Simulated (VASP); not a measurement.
```yaml
crystal:
  lattice:
    - [3.12363, 0.00000, 0.00000]
    - [-1.56182, 2.70515, 0.00000]
    - [0.00000, 0.00000, 30.08000]
  atoms:
    - { symbol: S, position: [0.66667, 0.33333, 0.23263] }
    - { symbol: S, position: [0.66667, 0.33333, 0.33718] }
    - { symbol: W, position: [0.33333, 0.66667, 0.28491] }
```

All numbers below come from Kohn-Sham DFT of a periodic cell, PBEsol with D3(BJ), VASP PAW PBE potentials, recommended in VASP.

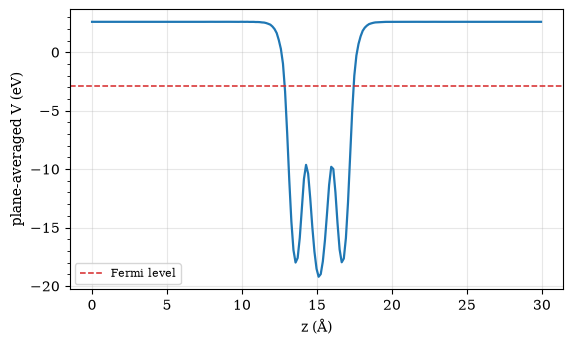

WS2. Plane average of the electrostatic potential energy of an electron across the slab.

Core electrons are frozen (PAW), and the valence fields are smoothed inside the atomic spheres.

Question: How far above the Fermi level of the calculation is the vacuum level?

Answer: 5.5 eV. The slab has a gap, so the Fermi level lies inside it and this isn't a work function in the metallic sense.

Question: What are the slab's thickness and the vacuum gap?

Answer: The outermost nuclei are 3.1 Å apart, in 3 atomic planes; the empty part of the cell is 26.9 Å wide.

Cost: the PBEsol+D3(BJ) single point behind this (3 atoms in its input) took 1.7 min of wall time on one MPI rank of AMD EPYC 9R45 (Zen 5). The command was `mpirun -np 1 vasp_std > vasp.out`. The host was shared with other jobs.
